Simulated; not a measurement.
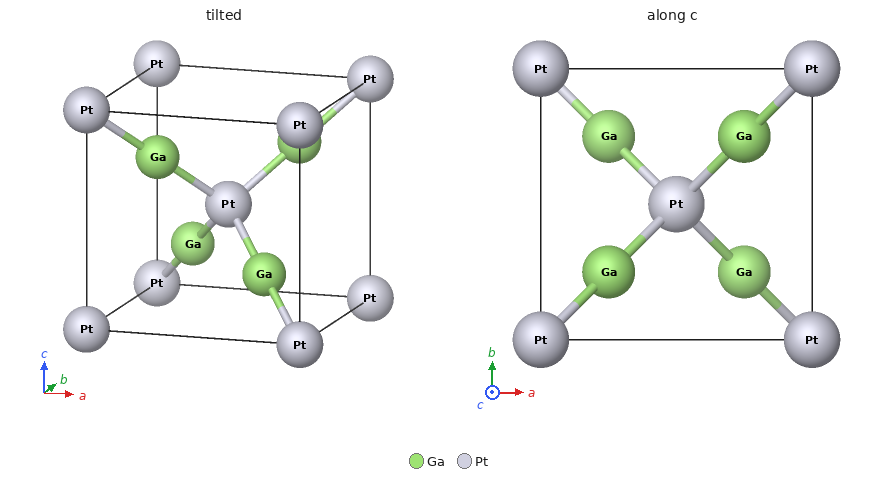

Structure drawing (ball-and-stick), viewed slightly off an axis and along the c axis. The edges of the conventional unit cell are marked. Cell: a = 5.50 Å, b = 5.50 Å, c = 5.50 Å, α = 90.00°, β = 90.00°, γ = 90.00°.

Its origin is a random cell made by a generator, so it need not be a real form of the compound. Earlier steps of the study, as a rule a relaxation of our own, may have changed the cell and positions, so they can lie some per cent off the listed ones. A calculation with the program used it as input.

What is this?

Answer. The compound is Ga₂Pt. The symmetry is that of Pn-3m (No. 224), on a primitive cubic lattice. Structure type: cuprite (Cu₂O) type. With Z = 2, the cell contains 4 Ga, 2 Pt. Each Ga atom is coordinated by two Pt in a linear arrangement at about 2.4 Å. Each Pt has four Ga in a tetrahedral arrangement at about 2.4 Å. The bonds build a three-dimensional framework.

All computed values are from the program, DFT PBE, scalar-relativistic, plane waves, PAW. Settings: a 420 eV plane-wave basis, 8×8×8 k-points, Gaussian smearing of 0.1 eV, no spin polarisation.

Is the electronic structure metallic or gapped?

Answer. No gap: in this calculation bands cross the Fermi level.

What net charge does each kind of atom have (Bader)?

Answer. Ga +0.53 e; Pt -1.06 e.

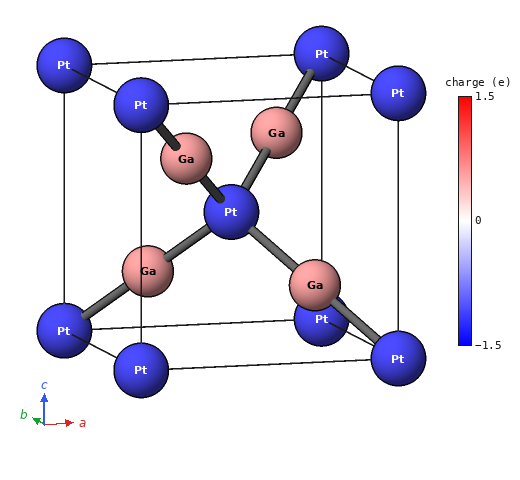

The atoms coloured by those charges. The run's cell of 6 atoms is drawn.

Has the structure come to rest?

Answer. Yes. All forces vanish to within 0.01 eV/Å. The pressure is 0.0 GPa, close to zero.

Time and hardware: a run of the PBE single point behind this (6 atoms in its input) needed 2.6 min of wall time on one thread of Intel Xeon Platinum 8375C (Ice Lake), with a peak memory of 0.8 GiB. Command: `dft run input.yaml --threads 1 --pin off --max-ram 2560MiB --backend cpu --events-out ev --progress --plain --runs-dir out`. The host was shared with other jobs. The program was a development build.
